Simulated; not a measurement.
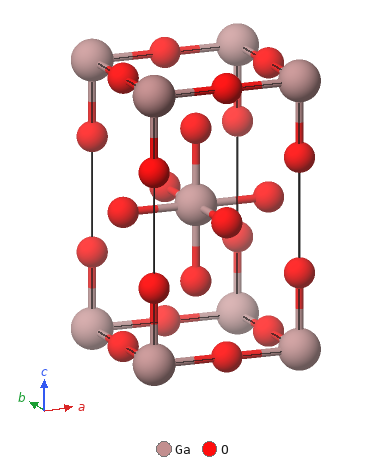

The crystal in a ball-and-stick representation, seen slightly off an axis. The parallelepiped is the conventional unit cell. Cell: a = 3.96 Å, b = 3.96 Å, c = 6.94 Å, α = 90.00°, β = 90.00°, γ = 90.00°.

The cell started as a structure type filled with these elements by a generator (whether the compound takes this form wasn't checked). Earlier steps of the study, as a rule a relaxation of our own, may have changed the cell and positions, so they can lie some per cent off the listed ones. A calculation with the program used it as input.

Question: Caption:

Answer: The stoichiometry is GaO₄. The atoms follow space group I4/mmm (No. 139); the Bravais lattice is body-centred tetragonal. The cell comprises 2 formula units: 2 Ga, 8 O. Around each Ga lie six O in an octahedral arrangement at about 2.0 Å. O takes two kinds of site: 4e with one Ga at about 2.0 Å; 4c with two Ga in a linear arrangement at about 2.0 Å. The contacts within bonding distance build GaO4 layers parallel to (001).

Calculation details: unnamed code, DFT PBE, scalar-relativistic, plane waves, PAW; a cutoff energy of 420 eV, k-points about 0.16 Å⁻¹ apart, Gaussian smearing of 0.1 eV, collinear spins.

Question: Which atoms carry magnetic moments in this run, and how do they order?

Answer: The state reached is ferromagnetic. Sizes: O 1.0 to 1.3 μB; net moment 5.0 μB in the run's cell of 5 atoms.

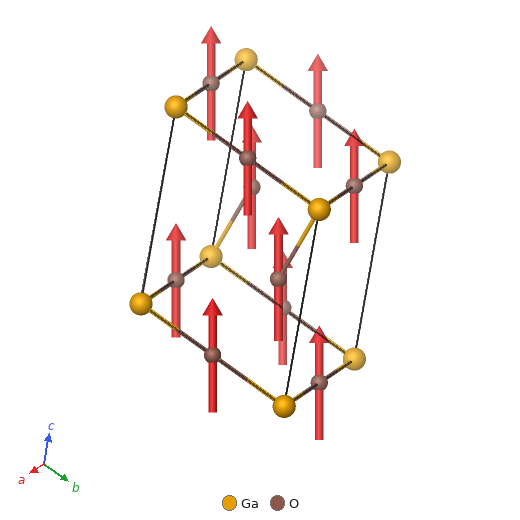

Site moments above 0.25 μB as arrows, small induced ones on non-metal atoms left out (red along the largest or up, blue against, purple across). The run's cell of 5 atoms is drawn in a reduced setting, so axes and origin can differ from the first picture.

Question: Classify it as metallic or gapped, with the value.

Answer: No gap: in this calculation bands cross the Fermi level.

Question: How are the electrons shared out in a Bader analysis?

Answer: Ga +1.95 e; O -0.60 to -0.38 e.

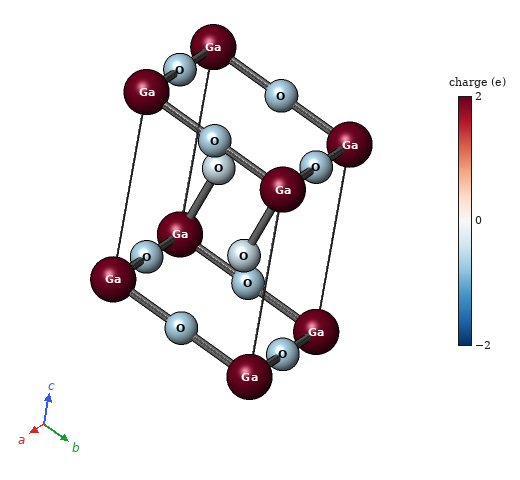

The atoms coloured by those charges. The run's cell of 5 atoms is drawn in a reduced setting, so axes and origin can differ from the first picture.

Question: Does the calculation find this structure at rest?

Answer: Yes. All forces vanish to within 0.01 eV/Å. The pressure is 0.0 GPa, close to zero.

The run behind this (5 atoms in its input, 2 SCF iterations) took 1.7 min of wall time on one thread of Arm Neoverse V2, with a peak memory of 0.77 GiB. Command: `dft run input.yaml --threads 1 --pin off --max-ram 2560MiB --backend cpu --events-out ev --progress --plain --runs-dir out`. The host was shared, so the time is rough. The program was a development build.
